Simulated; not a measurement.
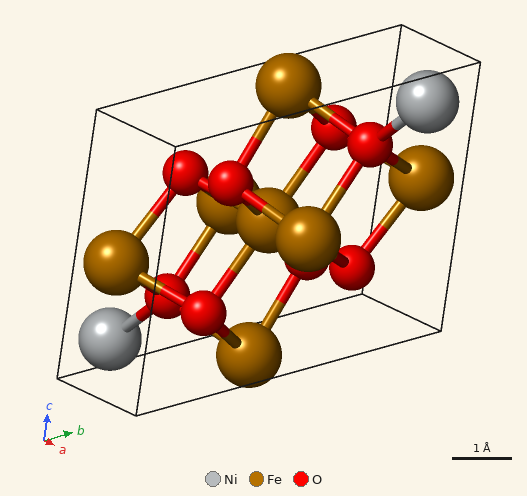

Shown here is a ball-and-stick view of the crystal, taken slightly off an axis. The simulation cell is outlined; an atom on or near a face, edge or corner is repeated at each equivalent position.

```yaml
crystal:
  lattice:
    - [0.00000, 4.04521, 4.04521]
    - [4.04521, 0.00000, 4.04521]
    - [4.04521, 4.04521, 0.00000]
  atoms:
    - { symbol: Ni, position: [0.12500, 0.12500, 0.12500] }
    - { symbol: Ni, position: [0.87500, 0.87500, 0.87500] }
    - { symbol: Fe, position: [0.50000, 0.50000, 0.50000] }
    - { symbol: Fe, position: [0.00000, 0.50000, 0.50000] }
    - { symbol: Fe, position: [0.50000, 0.50000, 0.00000] }
    - { symbol: Fe, position: [0.50000, 0.00000, 0.50000] }
    - { symbol: O, position: [0.26070, 0.26070, 0.26070] }
    - { symbol: O, position: [0.28210, 0.73930, 0.73930] }
    - { symbol: O, position: [0.26070, 0.26070, 0.71790] }
    - { symbol: O, position: [0.73930, 0.28210, 0.73930] }
    - { symbol: O, position: [0.71790, 0.26070, 0.26070] }
    - { symbol: O, position: [0.73930, 0.73930, 0.73930] }
    - { symbol: O, position: [0.26070, 0.71790, 0.26070] }
    - { symbol: O, position: [0.73930, 0.73930, 0.28210] }
```

Level of theory and settings: DFT, PAW plane waves, PBE+U, a basis cut at 420 eV, k-grid 4×4×4, Fermi-Dirac smearing of 0.014 eV, U_eff = 6.07 eV on Fe d, U_eff = 4.75 eV on Ni d, collinear spins. The state is ferrimagnetic. The pressure of the cell is 43 GPa.

What does a Bader analysis give?

Answer. Fe +1.88 e; Ni +1.25 e; O -1.25 e. The transfer is large, as in an ionic solid.

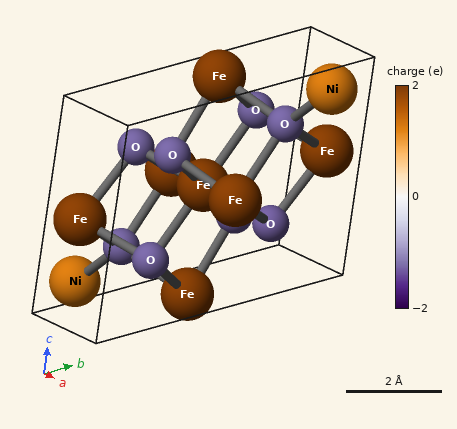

The atoms coloured by those charges.

The geometry is that of a generated cell, made by putting these elements into a known structure type (the compound may or may not exist in this form), without relaxation. The program was used for an electronic-structure calculation on it.

At this level of theory the cell isn't at rest (compressed, at 43 GPa and force components up to 1.0 eV/Å), so its distances can differ from those at equilibrium, the more so the softer the solid, and its magnetic state may change on relaxation.

The run behind this (14 atoms in its input) took 2.1 min (wall time) on 2 threads (processor not recorded). The program was a development build.
